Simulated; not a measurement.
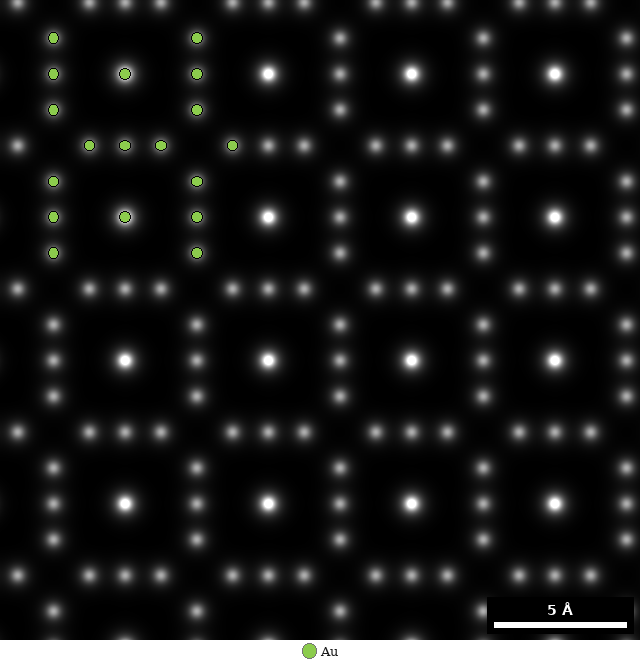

Projected-potential map of Au (Pm-3n, No. 223) along [001]. Computed as the sum of neutral-atom potentials (tabulated electron scattering factors, B = 0.5 Å²) projected along the beam and smoothed by 0.25 Å; brighter is more positive. Atomic positions: a calculation's starting geometry; the starting structure was generated, so it need not be a known form of this composition.

Coloured dots in one corner mark the columns of the model.

Q: Interpret the image.

A: The columns repeat on a square net with a repeat of 5.44 Å (plane group p4mm). The brightest columns hold 2 Au per repeat; in falling brightness follow 1 Au (about 50 %). Brightness is counted from the darkest point of the image. The shortest distance between visible columns is 1.36 Å in projection (between Au columns). Along the beam the structure repeats every 5.44 Å (by the cell; the image doesn't show it).

Q: What mean inner potential do neutral atoms give for this crystal?

A: About 25 V (the sum of the forward scattering factors over the cell volume; bonding usually lowers the true value).

The run behind this (8 atoms in its input) took 5.4 s of wall time on 4 threads of Arm Neoverse V1, with a peak memory of 0.64 GiB. The command was `dft run input.yaml --threads 4 --pin off --max-ram 8192MiB --backend cpu --events-out ev --progress --plain --runs-dir out`. The host was shared, and the program was a development build.
